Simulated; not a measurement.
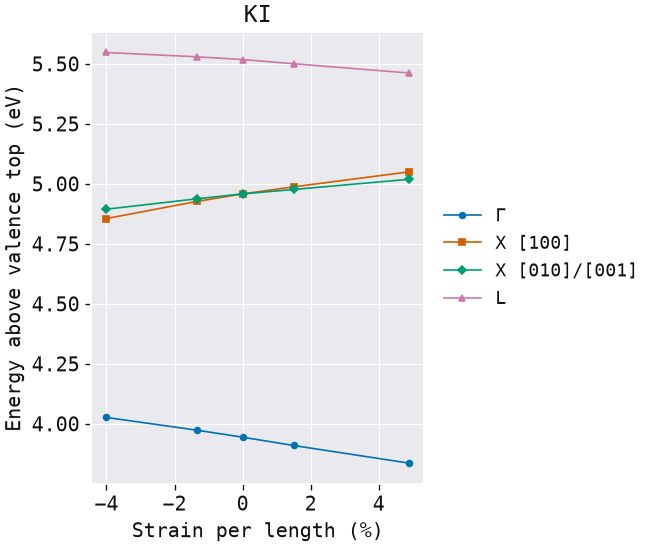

Lowest conduction level at each named k point, counted from the valence-band top at Γ. The names follow the standardised cell of this lattice; in reduced coordinates of the cell that was run, L is (0.5, 0.5, 0.5).

System: rocksalt KI, space group Fm-3m (No. 225), 2 atoms in the primitive cell, relaxed with r2SCAN; unstrained, cubic a = 7.089 Å. The cell is strained along x with the other two lengths held; symmetry fixes the atoms. Points keep the names and reduced coordinates of the unstrained primitive cell. Method: PBE, built-in PAW set, no spin polarisation, no spin-orbit coupling, 6×6×6 k mesh, 420 eV cutoff.

Question: How does each level move from −4 % to +4.89 %?

Answer: Γ falls by 0.19 eV, X [100] rises by 0.19 eV, X [010]/[001] rises by 0.13 eV and L falls by 0.09 eV.

Question: How fast do the levels move with strain?

Answer: Straight lines through the points have slopes of −22 at Γ, +22 at X [100], +14 at X [010]/[001] and −10 at L (meV for each 1 % of strain).

Question: Which of these conduction levels is lowest, and does that change?

Answer: The lowest is the one at Γ, over the whole range, so among these points the gap stays direct.

The values:
```
 strain  Γ (eV)  X [100] (eV)  X [010]/[001] (eV)  L (eV)
   −4 %    4.03          4.86                4.89    5.55
−1.35 %    3.97          4.93                4.94    5.53
    0 %    3.94          4.96                4.96    5.52
 +1.5 %    3.91          4.99                4.98    5.50
+4.89 %    3.84          5.05                5.02    5.46
```

The strain splits the threefold valence top at Γ, and levels count from its highest part. Spin-orbit coupling is left out, which matters for I. LDA, GGA and most meta-GGA functionals understate gaps.

Timing: 5 timed runs behind this (PBE single point; inputs of 2 atoms) took 1 to 4.4 s of wall time each (median 1.7 s), on 2 to 4 threads of Arm Neoverse V2 (where recorded). Launch command of the longest: `dft run input.yaml --threads 2 --pin off --max-ram 2211MiB --backend cpu --events-out ev --progress --plain --runs-dir out`. Some hosts were shared, so the times are rough. The program was a development build.
